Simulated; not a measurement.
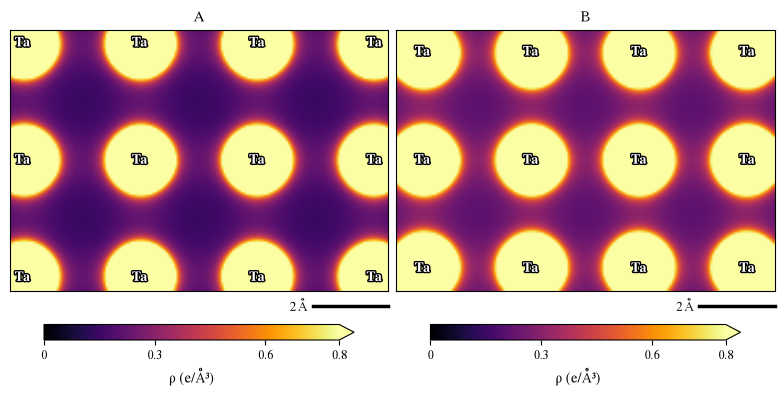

Ta. The valence charge density (pseudo) of two cells that differ in size, on the (110) plane of each (indices in the axes of the calculation cell), at one length scale and on one colour scale; one has 16.9 and the other 21.5 Å³ an atom.

Level of theory: DFT, RPBE, plane waves (420 eV) with PAW, scalar-relativistic.

In a PAW calculation such maps are meaningful between the atoms, not at the nuclei.

The larger cell:

```xyz
1
Lattice="0.0000 2.2055 2.2055 2.2055 0.0000 2.2055 2.2055 2.2055 0.0000" Properties=species:S:1:pos:R:3 pbc="T T T"
Ta    0.0000    0.0000    0.0000
```

The smaller cell: a = 2.878 Å, b = 2.878 Å, c = 2.878 Å, α = 60.00°, β = 60.00°, γ = 60.00°.

### Which panel shows the smaller cell, and what does the compression change?

Panel B is the smaller cell, by 21 % in volume. From the larger cell to the smaller, the shortest Ta–Ta contact goes from 3.12 to 2.88 Å, and the density at its midpoint from 0.23 to 0.31 e/Å³, the ELF there from 0.35 to 0.30; the pressure goes from −17 to 30 GPa.

Timing: of two timed runs behind this (RPBE equation of state), the shorter needed 0.89 s of wall time and the longer 1.1 s, on 2 threads (processor not recorded). The program was a development build.
